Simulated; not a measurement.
System: LiGaO₂, space group R-3m (No. 166) (cell built by us, not taken from a database).

Input of the run:
```
crystal:
  lattice:
    - [1.4562834121, 0.84078562, 4.811476852]
    - [-1.4562834121, 0.84078562, 4.811476852]
    - [0.0, -1.68157124, 4.811476852]
  atoms:
    - { symbol: Li, position: [1.0, 0.0, 0.0] }
    - { symbol: Ga, position: [0.5, 0.5, 0.5] }
    - { symbol: O, position: [0.241882358, 0.241882358, 0.241882358] }
    - { symbol: O, position: [0.758117642, 0.758117642, 0.758117642] }
kpoints:
  mp_grid: { grid: [8, 8, 8] }
hamiltonian:
  xc: pbesol
scf:
  occupations: { method: fixed }
phonons:
  method: dfpt
  dielectric: true
  qpoints: [[0, 0, 0]]
  rigid_motions: translations
```

Launched with:
```bash
dft run input.yaml --threads 2 --pin off --max-ram 2211MiB --backend cpu --events-out ev --progress --plain --runs-dir out
```

Computed with an electronic-structure code: Born effective charges by linear response at the zone centre, in units of the proton charge, Cartesian axes of the given cell; DFT, PBEsol, plane waves, PAW. Level: PBEsol, no spin polarisation.

- periodic directions: 3
- potentials: PAW
- wave cutoff: 420 eV
- k mesh: 8×8×8

Describe the result: the mean Born effective charge of each atom. The cases: Li; Ga; O 1; O 2.

The largest in size is that of Ga, 2.92 e, and the charges add up to 0.00 e. Ga is the most anisotropic: its diagonal components run from 2.04 to 3.36 e.

```tsv
atom	mean Born effective charge (e)	Born charge xx (e)	Born charge zz (e)
Li	1.19	1.063	1.451
Ga	2.92	3.361	2.037
O 1	-2.06	-2.212	-1.744
O 2	-2.06	-2.212	-1.744
```

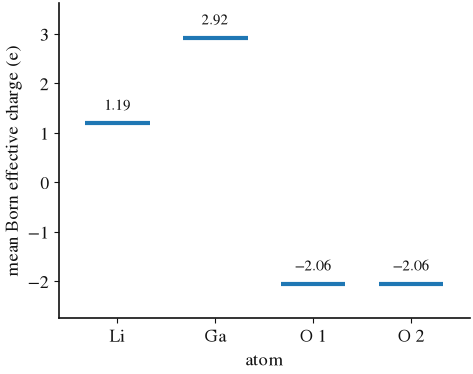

Run time: the PBEsol phonon run behind this took 2.9 min of wall time on 2 threads of Arm Neoverse N1. The host was shared with other jobs. The program was a development build.
